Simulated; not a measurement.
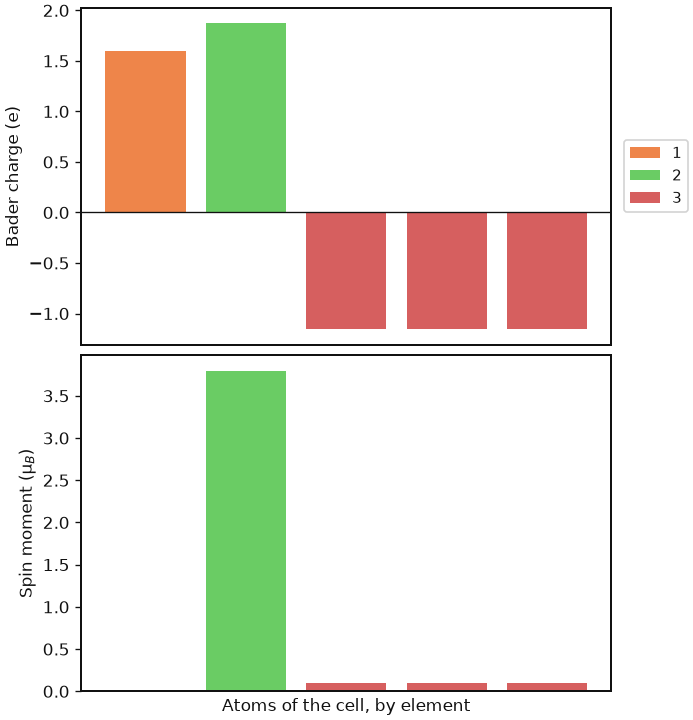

Bader charges of the atoms (positive: electrons lost), with their spin moments below.

System: SrFeO3, space group Pm-3m (No. 221), 5 atoms in the cell.

Computed with an electronic-structure code: DFT with PBE, PAW plane waves, Ueff = 4.52 eV on Fe d, spin-polarised, 6×6×6 k mesh, 420 eV cutoff.

Question: Which number is which element?

Answer: 1 is Sr; 2 is Fe; 3 is O. The Bader charges are Fe +1.87 e, Sr +1.60 e and O −1.16 e.

The structure was built from a prototype or by substitution, so it need not be a known phase.

The run behind this (5 atoms in its input) needed 95 s of wall time on one thread (processor not recorded). The program was a development build.
